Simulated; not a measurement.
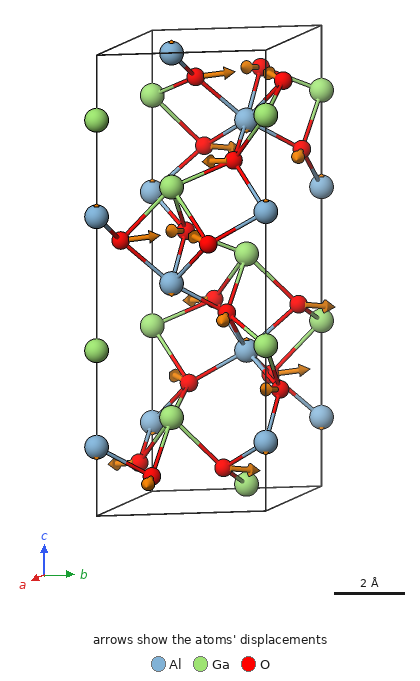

One vibrational mode of crystalline AlGaO$_{3}$ (a generated structure) at the zone centre. Displacements are drawn as orange arrows; their common scale and sign are arbitrary. Style: ball-and-stick. Shown: the conventional cell (3 times the calculation's cell), slightly off an axis. Lengths and directions refer to the drawn axes.

Computed with DFT PBE, scalar-relativistic, plane waves, PAW. (plane-wave cutoff 420 eV; k-point mesh 6 × 6 × 6; occupations fixed; no spin polarisation)

Frequencies are those without the non-analytic (LO–TO) term.

**Describe the mode and give its frequency.**

This is the A₂ mode at 18.3 THz, optical level 16 of 18, counted from below, silent by symmetry (neither infrared- nor Raman-active). Atoms of one kind move against one another, with no net shift of any sublattice; the kinetic energy is shared as O 99 %, Al 1 %.

Timing: the PBE phonon run behind this needed 11 min of wall time on one thread of Intel Xeon Platinum 8259CL (Skylake/Cascade Lake), with a peak memory of 1.9 GiB. The host was shared, so the time is rough. The program was a development build.
